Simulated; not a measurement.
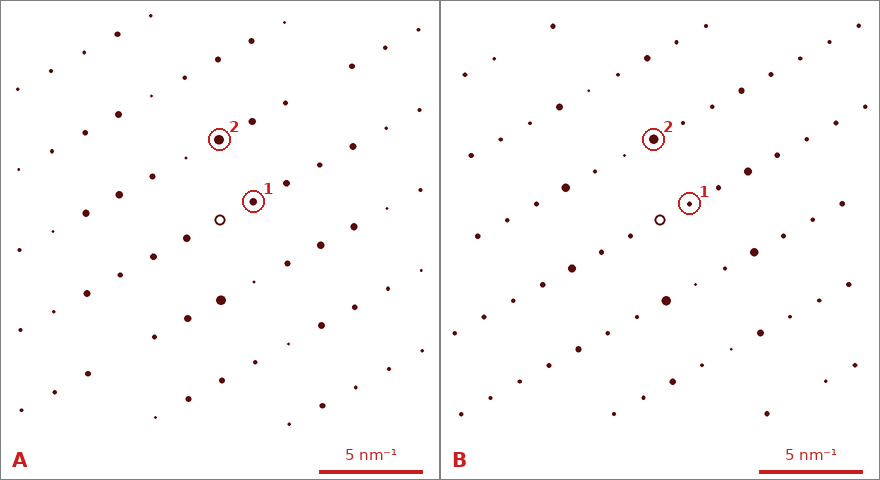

Kinematic electron diffraction patterns (120 kV, B = 0.5 Å², same scale) along [110] of the run's own cell, for the start and the end of one relaxation of TiAs2 with DFT PBE, scalar-relativistic, plane waves, PAW. k mesh 12×12×6. The start is a generated model structure, and the relaxation ends in the nearest stationary point of its symmetry, not necessarily the ground state. Spot 1 is 0 0 -1 and spot 2 is -1 1 -1 in both.

Start structure:

```
Ti As
1.0
     3.33754    0.00000    0.00000
    -1.66877    2.89040    0.00000
     0.00000    0.00000    5.38415
Ti As
1 2
Direct
  0.00000 0.00000 0.00000
  0.33333 0.66667 0.25200
  0.66667 0.33333 0.74800
```

> Which pattern belongs to the start structure, and which to the relaxed one?

A is the start: its cell gives d(1) = 5.384 Å, d(2) = 2.547 Å and an angle of 61.8°. B is the relaxed structure, with d(1) = 6.107 Å (+13.4 %), d(2) = 2.523 Å (-0.9 %) and 65.6°.

> Name reflections whose intensity changes strongly on relaxation.

1 -1 4 comes into sight; 1 -1 2 goes from 29 to 2.5 % of the strongest spot; 0 0 3 goes from 6.3 to 54 % of the strongest spot; 2 -2 -2 goes from 10 to 0.74 % of the strongest spot.

> What did the relaxation do to the structure and the energy?

The volume changed by +4.3 % to 18.05 Å³ an atom; with the mean shift removed, the atoms moved by up to 0.32 Å relative to the cell; the space group stayed P-3m1 (No. 164); the free energy fell by 430 meV an atom. Relaxed cell: a = 3.200 Å, b = 3.200 Å, c = 6.107 Å, α = 90.00°, β = 90.00°, γ = 120.00°.

Timing: the PBE cell relaxation behind this (3 atoms in its input) took 75 s of wall time on 2 threads of Arm Neoverse V1, with a peak memory of 0.43 GiB. Launch command: `dft run input.yaml --threads 2 --pin off --max-ram 2662MiB --backend cpu --events-out ev --progress --plain --runs-dir out`. The host was shared, and the program was a development build.
